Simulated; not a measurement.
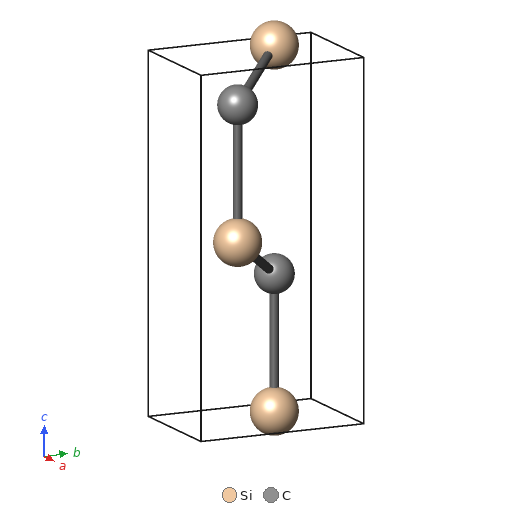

System: SiC, space group P6_3mc (No. 186) (cell built by us, not taken from a database). The picture shows the conventional cell.

The given structure:
```
CELL_PARAMETERS angstrom
3.09185 0.00000 0.00000
-1.54593 2.67762 0.00000
0.00000 0.00000 5.07431
ATOMIC_POSITIONS crystal
Si 0.66667 0.33333 0.50458
Si 0.33333 0.66667 0.00458
C 0.66667 0.33333 0.88042
C 0.33333 0.66667 0.38042
```

One of the inputs:
```
crystal:
  lattice:
    - [3.0917628281, 0.0, 0.0]
    - [-1.545881414, 2.6775451516, 0.0]
    - [0.0, 0.0, 5.0726468946]
  atoms:
    - { symbol: Si, position: [0.6666666667, 0.3333333333, 0.5045346401] }
    - { symbol: Si, position: [0.3333333333, 0.6666666667, 0.0045346401] }
    - { symbol: C, position: [0.6666666667, 0.3333333333, 0.8804653499] }
    - { symbol: C, position: [0.3333333333, 0.6666666667, 0.3804653499] }
basis:
  ecutwfc: 420
kpoints:
  mp_grid: { grid: [12, 12, 6] }
hamiltonian:
  xc: pbe
scf:
  occupations: { method: gaussian, width: 0.02 }
output:
  forces: true
  stress: true
  eigenvalues: true
  write_density: true
  write_potential: true
  elf: true
  volumetric_format: npy
relax:
  adjacent_minimum: "off"
  f_tol: 0.01
  max_steps: 80
  cell: { stress_tol: 0.05 }
```

Run as:
```bash
dft run input.yaml --threads 1 --pin off --max-ram 2560MiB --backend cpu --events-out ev --progress --plain --runs-dir out
```

How it was computed, with an electronic-structure code: third-order Birch-Murnaghan fit to density functional energies at scaled volumes of the given relaxed cell, shape and atoms relaxed at each volume (as far as symmetry leaves them free); energies count from the fitted minimum; plane waves with PAW datasets, Γ-centred k mesh. Level: PBE, no spin polarisation.

- wave cutoff: 420 eV
- k mesh: 12×12×6
- occupations: Gaussian
- smearing width: 0.02 eV

Predict the energy above the minimum and pressure against volume. The volume takes the values 9.242, 9.557, 9.872, 10.187, 10.502, 10.817, 11.132, 11.553 Å³/atom.

A third-order Birch–Murnaghan fit gives V0 = 10.50 Å³/atom, B0 = 213 GPa and B′ = 3.9. The energy above the minimum is 124.1 meV/atom at volume 9.242 Å³/atom and 59.6 meV/atom at 11.553 Å³/atom; the lowest computed point is at volume 10.502 Å³/atom (0.0 meV/atom), in a single well. The pressure falls from 34.97 GPa at volume 9.242 Å³/atom to −16.81 GPa at 11.553 Å³/atom, and changes sign near 10.50 Å³/atom.

| volume (Å³/atom) | energy above the minimum (meV/atom) | pressure (GPa) |
| --- | --- | --- |
| 9.242 | 124.1 | 34.97 |
| 9.557 | 66.1 | 24.20 |
| 9.872 | 27.9 | 14.92 |
| 10.187 | 6.6 | 6.91 |
| 10.502 | 0.0 | 0.01 |
| 10.817 | 6.0 | −5.94 |
| 11.132 | 22.8 | −11.07 |
| 11.553 | 59.6 | −16.81 |

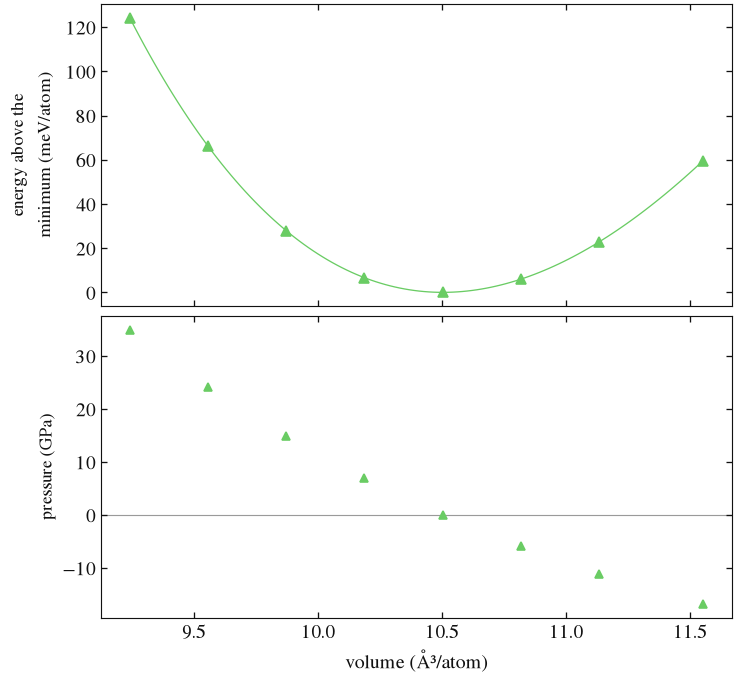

Wall time of the runs with 4 atoms in the input, where recorded: PBE fixed-volume relaxation (7 runs), 10 to 21 s each; PBE cell relaxation, 23 s. They ran on one thread of AMD EPYC 7R43 (Zen 3). The times give a sense of scale, and aren't a controlled comparison. The hosts were shared with other jobs. The program was a development build.
